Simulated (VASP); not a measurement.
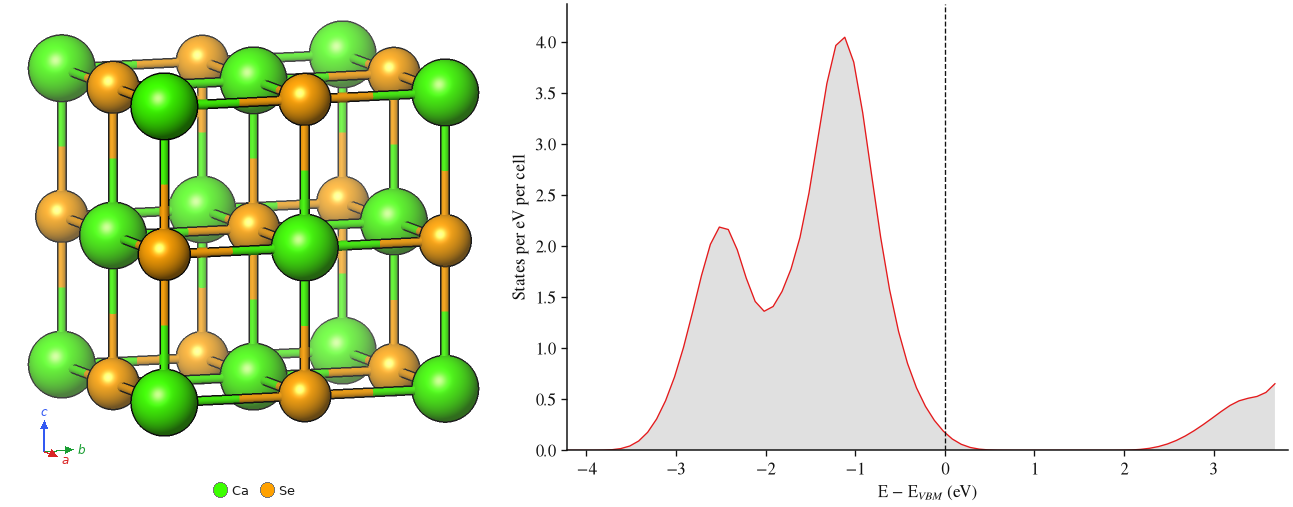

Density of states, beside the structure. Energies are counted from the top of the valence band. The DOS curve is built from the levels of the k mesh with Gaussians 0.55 eV wide, which also blur the band edges; ripples of that width can come from the mesh.

Calculation on rocksalt CaSe, space group Fm-3m, 2 atoms in the primitive cell; cubic a = 5.944 Å.

Level of theory: r2SCAN, VASP PAW PBE potentials, release 64 (Ca_sv, Se), no spin polarisation, no spin-orbit coupling, 8×8×8 k mesh, 520 eV cutoff; code VASP 6.6.1.

Question: Is there a gap at the Fermi level, and how wide?

Answer: There is a gap; over the k points computed it is 2.53 eV (indirect; the smallest direct gap on the k mesh is 3.46 eV).

Question: Where is the tallest peak of the filled states in the window?

Answer: Within the window shown, the tallest peak of the filled states lies 1.1 eV under the valence-band top, at about 4 states per eV and cell.

The PAW data sets were made with another functional. Spin-orbit coupling is left out, which matters for Se. LDA, GGA and most meta-GGA functionals understate gaps.

The r2SCAN band structure behind this (2 atoms in its input) took 2.8 min of wall time on one MPI rank of Intel Xeon Platinum 8488C (Sapphire Rapids). The command was `mpirun -np 1 vasp_std > vasp.out`. The host was shared with other jobs.
